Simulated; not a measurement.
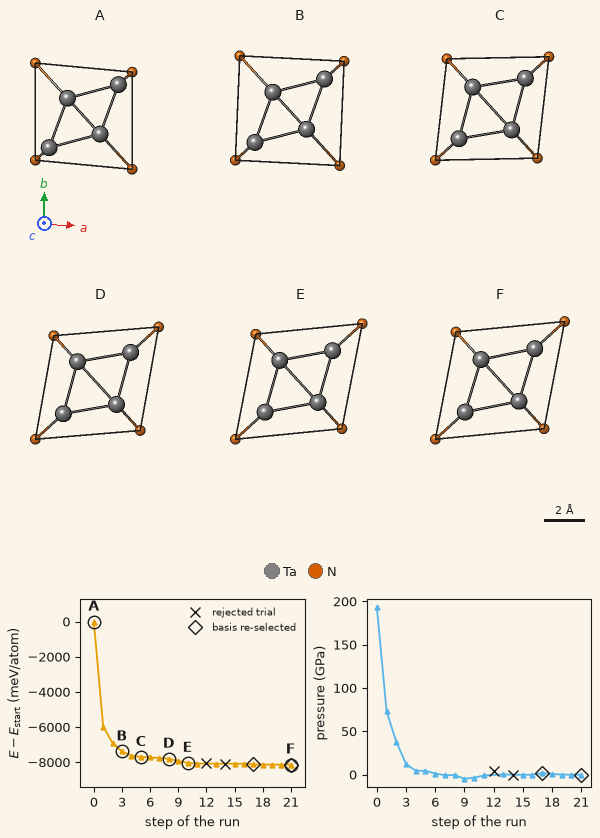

Frames of a relaxation of solid Ta2N (a generated structure, set up in Cmmm) (coarse preliminary run), marked on the history of the run. A ball-and-stick model of the cell of the calculation, seen along the c axis.

These are results of DFT PBE, scalar-relativistic, plane waves, PAW, not measurements. Settings: plane-wave cutoff 420 eV; k-point mesh 4 × 4 × 4; occupations gaussian; smearing width 0.1 eV; no spin polarisation; cell and atoms relaxed; force threshold 0.04 eV/Å; at most 70 steps.

What happens along the run?

Answer. Over 17 accepted moves (21 points after the start) the energy falls by 8130 meV per atom. Largest force component: 100 eV/Å at the start, 0.029 eV/Å at the end. Pressure: 193.18 GPa at the start and 0.02 GPa at the end. The line search rejected the trial steps at points 12, 14 of the run, counted from 0. The SCF was repeated twice at an unchanged geometry on a basis and grid sized afresh for the cell, which shifted the energy by 43.2 meV per atom at most. The largest moves relative to the cell, 0.79 Å, are those of Ta atoms. By element the largest moves are Ta 0.79 Å, N 0.21 Å. The drawn cell changes as follows: a = b 4.969 → 5.582 Å (+12.3 %), c 4.193 → 3.364 Å (−19.8 %), γ 95.3° → 73.6°; the volume changes by −2.4 %. Some distances before and after: Ta–Ta 1.906 → 4.123 Å, N–Ta 1.391 → 2.301 Å, N–N 2.167 → 1.318 Å, Ta–Ta 4.193 → 3.364 Å. New bonds form: N–N (2.17 → 1.32 Å). Bonds break: Ta–Ta (1.91 → 4.12 Å). Bond angles that change, for instance: Ta–Ta–Ta 137.3° → 85.5°, Ta–N–Ta 86.5° → 127.2°, Ta–Ta–Ta 138.7° → 168.2°. The space group stays Cmmm (No. 65). Cost: 110 s on 1 thread of Intel(R) Xeon(R) Platinum 8259CL CPU @ 2.50GHz (Skylake/Cascade Lake), with other jobs on the host, peak memory 0.45 GiB. From step 0 to 3: Ta atoms move most (0.28 Å), volume +24.6 %, energy −7385 meV per atom. From step 3 to 5: Ta atoms move most (0.32 Å), volume −5.1 %, energy −318 meV per atom. From step 5 to 8: Ta atoms move most (0.16 Å), volume −6.8 %, energy −97.9 meV per atom. From step 8 to 10: N atoms move most (0.16 Å), volume −7.5 %, energy −232 meV per atom. From step 10 to 21: N atoms move most (0.05 Å), volume −4.3 %, energy −97.2 meV per atom.

Limits of the set-up: the k-point mesh is coarse for a cell with partly filled bands.
